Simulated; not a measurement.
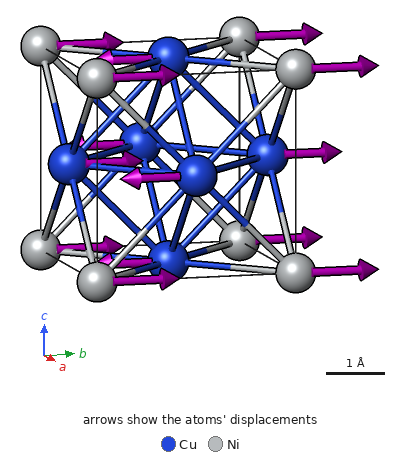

One vibrational mode of crystalline Cu3Ni (a generated structure) at the zone centre. Displacements are drawn as purple arrows; their common scale and sign are arbitrary. A ball-and-stick model of the cell of the calculation, seen slightly off an axis.

The calculation used DFT PBE, scalar-relativistic, plane waves, PAW. Set-up: plane-wave cutoff 420 eV; k-point mesh 14 × 14 × 14; occupations fermi dirac; smearing width 0.15 eV; no spin polarisation.

The frequencies depend somewhat on the k-mesh and the smearing.

Give the symmetry, activity and frequency of this mode.

Answer. This is the T₁u mode (triply degenerate; one member of the set is drawn) at 253 cm⁻¹, the highest optical level, infrared-active by symmetry. All motion is along b; the kinetic energy is shared as Cu 72 %, Ni 28 %. In this calculation the crystal has no gap, so free carriers would screen its infrared response.

Limits of the set-up: an element that often carries a moment was run without spin polarisation.

The PBE phonon run behind this needed 13 min (wall time) on one thread of Arm Neoverse V2, with a peak memory of 2.5 GiB. Launch command: `dft run input.yaml --threads 1 --pin off --max-ram 2560MiB --backend cpu --events-out ev --progress --plain --runs-dir out`. The host was shared, and the program was a development build.
